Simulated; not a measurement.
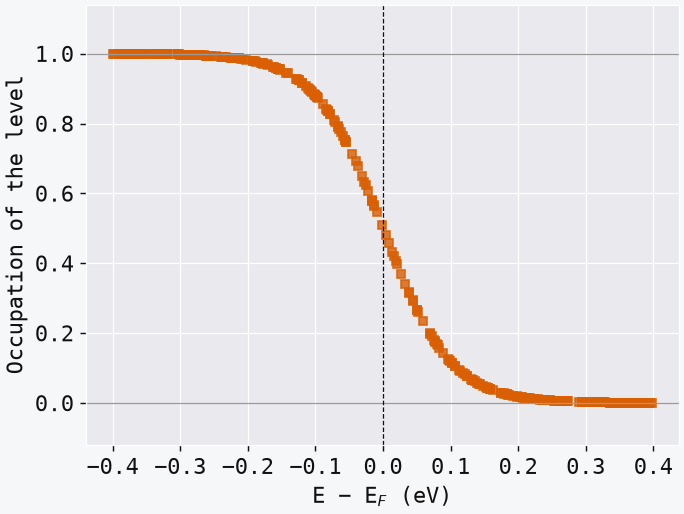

Occupations of the one-electron levels of the k mesh against their energy, from a run on RhN₂, space group P-3m1 (No. 164), 3 atoms in the cell, with the program.

**Name the smearing function and its width.**

Fermi-Dirac smearing with a width of 0.05 eV. The occupations stay between 0 and 1 and have long exponential tails; the slope at the Fermi level is 1/(4 × width).

The run behind this (3 atoms in its input) took 2.8 min of wall time on one thread of Arm Neoverse V2. The host was shared, so the time is rough. The program was a development build.
